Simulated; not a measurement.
System: Ga2AsP (ordered alloy on wurtzite lattice), space group P3m1, 4 atoms in the cell, relaxed with r2SCAN; a = 3.918 Å, c = 6.459 Å (hexagonal axes). Starting point: PBE, built-in PAW set, no spin polarisation, no spin-orbit coupling, 6×6×2 k mesh, 420 eV cutoff, fixed occupations. Many-body step: G0W0 with empty bands 256, screening cutoff 120 eV and frequency treatment contour deformation.

In PBE the smallest gap over these k points is 0.89 eV, with direct gaps of 0.89 eV at Γ, 1.92 eV at A and 2.57 eV at M.

### What does G0W0 give?

Over the k points that were corrected, the smallest gap goes from 0.89 eV in PBE (direct at Γ) to 1.57 eV in G0W0 (direct at Γ), a change of +0.68 eV (+76 %). Counted from the valence top, the lowest empty level moves by +0.68 eV at Γ, +0.71 eV at A and +0.50 eV at M; over the 11 points that were corrected the shifts run from +0.37 to +0.71 eV: a spread of 0.34 eV on a mean of 0.60 eV, so one scissor shift doesn't describe this level. Only two empty levels a point were corrected, so a higher one could drop under them. The top filled level also moves against the valence top, by −0.12 eV at K. The quasiparticle weight (renormalisation factor) lies between 0.73 and 0.78 for the top filled and first empty levels.

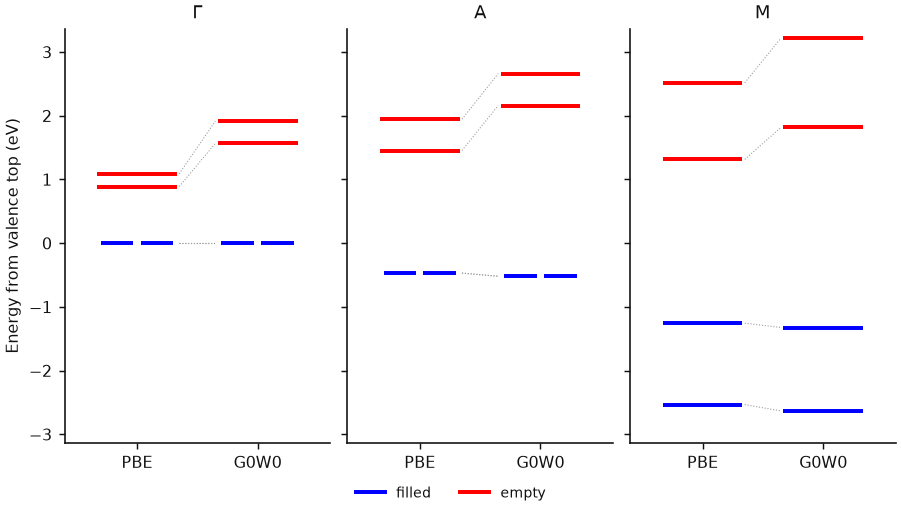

Levels at Γ, A and M in PBE and in G0W0, each set counted from its own valence top.

| k point | PBE direct gap (eV) | G0W0 direct gap (eV) |
| --- | --- | --- |
| Γ | 0.89 | 1.57 |
| A | 1.92 | 2.68 |
| M | 2.57 | 3.14 |

The k mesh is coarse (spacing up to 0.49 Å⁻¹), so the values aren't converged. The filled d shell of Ga makes such GW gaps lie low. The GW screening of so narrow a gap isn't settled on this k mesh. Spin-orbit coupling is left out, which matters for As. The cell was built by a generator and needn't be a form met in nature. Bands, cutoffs and mesh are finite, so these values aren't at the basis limit.

The run behind this (4 atoms in its input) took 8.2 min (wall time) on 2 threads of Arm Neoverse N1. Launch command: `dft run input.yaml --threads 2 --pin off --max-ram 2211MiB --backend cpu --events-out ev --progress --plain --runs-dir out`. The host was shared, so the time is rough. The program was a development build.
